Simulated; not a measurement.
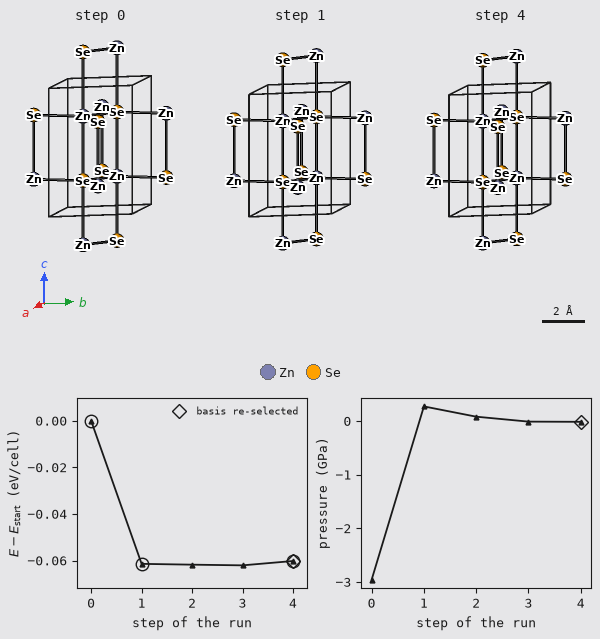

Frames of a relaxation of a crystal of ZnSe (built on the h-MgO (five-fold) type), marked on the history of the run. The picture is a ball-and-stick view of the cell of the calculation, seen slightly off an axis.

Method: DFT, PBEsol, plane waves, PAW.

Input
```yaml
crystal:
  lattice:
    - [4.201663793, 0.0, 0.0]
    - [-2.1008318965, 3.6387475829, 0.0]
    - [0.0, 0.0, 6.2250479954]
  atoms:
    - { symbol: Zn, position: [0.3333333333, 0.6666666667, 0.25] }
    - { symbol: Zn, position: [0.6666666667, 0.3333333333, 0.75] }
    - { symbol: Se, position: [0.6666666667, 0.3333333333, 0.25] }
    - { symbol: Se, position: [0.3333333333, 0.6666666667, 0.75] }
kpoints:
  mp_grid: { grid: [6, 6, 4] }
hamiltonian:
  xc: pbesol
scf:
  occupations: { method: fermi_dirac, width: 0.02 }
relax:
  f_tol: 0.005
  cell: {}
```

Launched with:
```bash
dft run input.yaml --threads 2 --pin off --max-ram 2211MiB --backend cpu --events-out ev --progress --plain --runs-dir out
```

Describe the path.

Answer. No atom moves by more than 0.005 Å relative to the cell. Cell: a = b 4.202 → 4.166 Å (−0.9 %), c 6.225 → 5.898 Å (−5.2 %). Volume −6.9 %. Some distances before and after: Zn1–Se4 3.113 → 2.949 Å, Zn1–Se3 2.426 → 2.405 Å. The space group stays P6_3/mmc (No. 194). Over 3 accepted moves (4 points after the start) the energy falls by 60.2 meV per cell of the calculation. All forces vanish by symmetry, so only the cell relaxes. The pressure goes from −2.96 to −0.01 GPa. At 1 point the geometry stayed and the basis and grid were re-selected for the new cell (energy shift of 1.9 meV per cell of the calculation at most each time). The run took 20 s on 2 threads of Intel(R) Xeon(R) Processor @ 2.50GHz (Skylake/Cascade Lake), with other jobs on the host, peak memory 0.43 GiB. Energy changes below include the shifts from bases selected anew. From step 0 to 1: volume −7.0 %, energy −61.4 meV per cell of the calculation. From step 1 to 4: volume +0.2 %, energy +1.2 meV per cell of the calculation.

```json
{"step": "0", "E − E(0), meV/atom": "0.00", "pressure, GPa": "-2.96", "volume, Å³/atom": "23.793", "note": ""}
{"step": "1", "E − E(0), meV/atom": "-15.35", "pressure, GPa": "0.27", "volume, Å³/atom": "22.118", "note": ""}
{"step": "2", "E − E(0), meV/atom": "-15.44", "pressure, GPa": "0.08", "volume, Å³/atom": "22.171", "note": ""}
{"step": "3", "E − E(0), meV/atom": "-15.51", "pressure, GPa": "-0.01", "volume, Å³/atom": "22.162", "note": ""}
{"step": "4", "E − E(0), meV/atom": "-15.04", "pressure, GPa": "-0.01", "volume, Å³/atom": "22.162", "note": "same geometry, new basis"}
```

Limits of the set-up: without a dispersion correction the spacing of layers or molecules that only dispersion holds together is unreliable.
